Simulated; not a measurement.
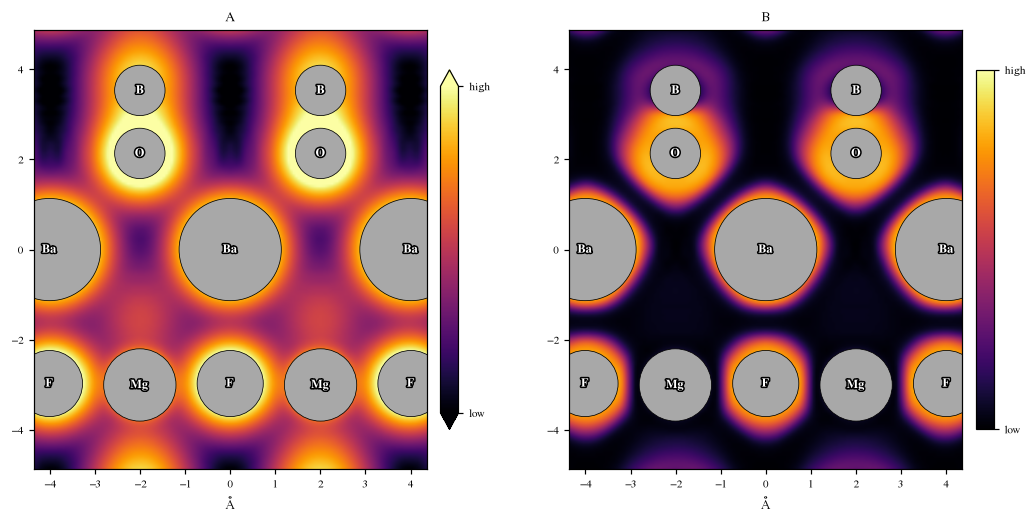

BaMgBO3F: 2 fields on the (11̄0) plane of the conventional cell, with unlabelled colour scales. Grey discs cover the atomic cores.

Space group P-62m; a generated structure, not necessarily the stable one.

Theory: DFT PBE, scalar-relativistic, plane waves, PAW.

```
Ba Mg B O F
1.0
     9.02385    0.00000    0.00000
    -4.51193    7.81489    0.00000
     0.00000    0.00000    4.00931
Ba Mg B O F
3 3 3 9 3
Cartesian
  -1.7650 3.0571 0.0000
  3.5300 0.0000 0.0000
  2.7469 4.7578 0.0000
  -3.2668 5.6582 2.0047
  6.5335 0.0000 2.0047
  1.2452 2.1567 2.0047
  0.0000 5.2099 2.0047
  4.5120 2.6049 2.0047
  0.0000 0.0000 2.0047
  -1.3606 5.0204 2.0047
  0.5161 6.4830 2.0047
  0.8445 4.1264 2.0047
  5.0280 1.3319 2.0047
  5.3564 3.6885 2.0047
  3.1514 2.7945 2.0047
  -0.6989 1.2104 2.0047
  1.3977 0.0000 2.0047
  3.8131 6.6044 2.0047
  1.2607 2.1836 0.0000
  -3.2512 5.6313 0.0000
  6.5024 0.0000 0.0000
```

Q: Which field does each panel show? The fields are: electron localisation function and valence pseudo-density.

A: Panel A: valence pseudo-density. Panel B: electron localisation function. From the grid: B–O (1.40 Å): ρ is about 2 e/Å³ halfway; the ELF peaks at about 0.85 between the atoms. Mg–F (2.00 Å): ρ at the midpoint is about 0.34 e/Å³; the ELF peaks at about 0.80 in the valence shell of F, 0.7 Å from its nucleus, and is about 0.25 at the midpoint (a largely ionic contact).

The PBE cell relaxation behind this (21 atoms in its input) took 37 s of wall time on 4 threads of Intel Xeon Platinum 8488C (Sapphire Rapids), with a peak memory of 1 GiB. The command was `dft run input.yaml --threads 4 --pin off --max-ram 10240MiB --backend cpu --events-out ev --progress --plain --runs-dir out`. The host was shared with other jobs. The program was a development build.
